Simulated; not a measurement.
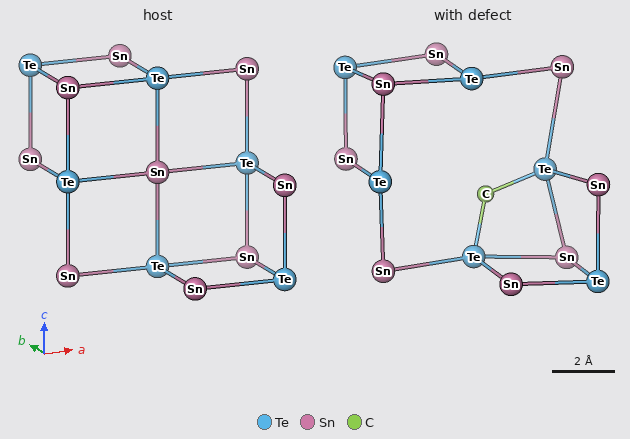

Left: perfect SnTe. Right: the same region with one point defect, after relaxing the atoms in a supercell of 64 sites. A ball-and-stick model of the atoms within 6.0 Å of one point, in a slice 4.2 Å thick across the line of sight, seen slightly off an axis.

Level of theory: DFT, PBEsol, PAW, plane waves. (plane-wave cutoff 420 eV; k-point mesh 1 × 1 × 1; mesh shifted by (0.25, 0.25, 0.25); no spin polarisation) Fermi-Dirac smearing of 0.01 eV. A uniform background neutralises the charged cell. The axes drawn are those of the host's conventional cell.

What kind of defect was made?

A tin atom is replaced by carbon.

The charge state of the cell is +2.

How does the lattice respond?

In the host the Sn atom has 6 Te at 3.14 Å; the C atom ends with 3 Te at 2.10 Å. Of the host's atoms, a tellurium atom moves furthest from its site, by 0.60 Å. The C atom itself moves about 1.50 Å from where it was put, the exact value depending on how a shift of the host is counted.

Limits of the set-up: the cell is charged, on a uniform background, and energies carry no finite-size correction.

Cost: the PBEsol relaxation behind this (64 atoms in its input) took 19 s of wall time on one NVIDIA GB200 GPU, with 8 threads of Arm Neoverse V2. Launch command: `dft run in.yaml --threads 8 --pin off --max-ram 118750MiB --runs-dir r --events-out ev --progress --plain --backend cuda --devices 0, --max-vram 170GiB`. The machine was shared with other jobs. The program was a development build.
